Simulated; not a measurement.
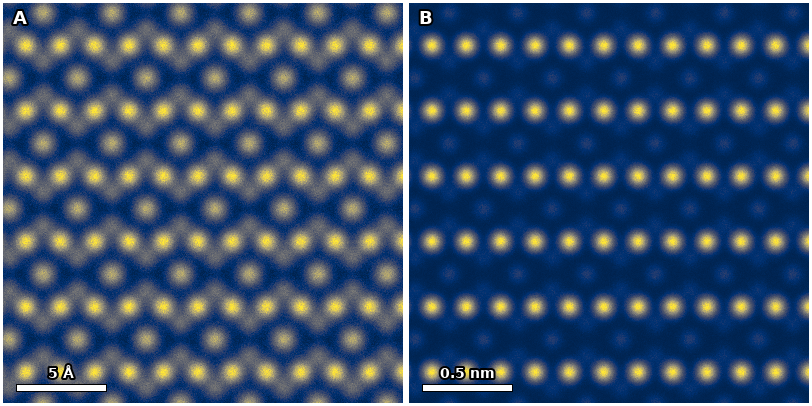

Two simulated images of the same area of KAuS (Cmcm, No. 63) along [101], with a probe of 0.85 Å. One is incoherent Z contrast (Z^1.7 per atom), the other the projected potential of neutral atoms blurred by the probe (iDPC-like, thin sample). Brightness is counted from the darkest point of the image. Shot noise was added. Structure used: the geometry relaxed (final pressure about 20 GPa) with the program, DFT, PAW plane waves, r2scan; the starting structure was generated, so it need not be a known form of this composition.

Which panel is which, and how can one tell?

Answer. B is the Z-contrast image and A the potential image. The columns of 1 K per repeat reach about 9 % of the brightest peak (1 Au) in B but about 41 % in A, mainly since the potential grows much more slowly with atomic number.

The run behind this (6 atoms in its input) took 2.4 min on 2 threads of Intel Xeon Platinum 8259CL (Skylake/Cascade Lake), with a peak memory of 0.91 GiB. The host was shared with other jobs. The program was a development build.
